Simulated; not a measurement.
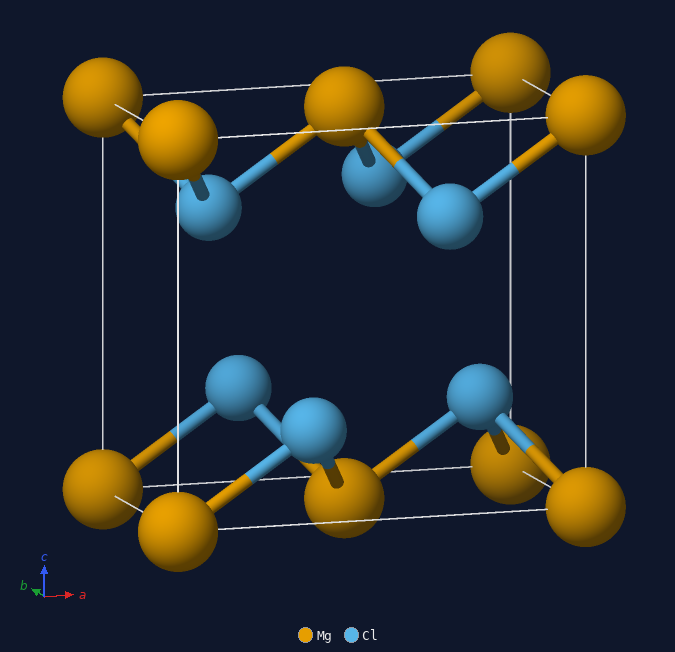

A ball-and-stick picture of a crystal structure, seen slightly off an axis. The frame is the conventional unit cell; atoms at its boundary are shown with their periodic copies.

MgCl$_{2}$, space group C2/m (No. 12), a = 6.27 Å, b = 3.53 Å, c = 5.83 Å, α = 90.00°, β = 90.00°, γ = 90.00°.

Results below were computed with DFT, r2SCAN, plane waves, PAW; the settings were plane waves up to 500 eV, k-points about 0.27 Å⁻¹ apart, no spin polarisation.

**What does the calculation say: metal or gapped?**

An insulator at this level, with a gap of 6.59 eV, direct.

**What pressure does the calculation give for this cell?**

The computed pressure is 1.7 GPa (compressed: it would expand). The stress isn't hydrostatic: its largest component is 3.0 GPa in size.

The initial geometry was a structure type filled with these elements by a generator (whether the compound takes this form wasn't checked). The cell was then strained or its atoms displaced on purpose. It went into a calculation with the program.

Cost: the r2SCAN single point behind this (3 atoms in its input) needed 5.5 s (wall time) on 4 threads of Arm Neoverse V2. Command: `dft run input.yaml --threads 4 --pin off --max-ram 3686MiB --backend cpu --events-out ev --progress --plain --runs-dir out`. The host was shared, so the time is rough. The program was a development build.
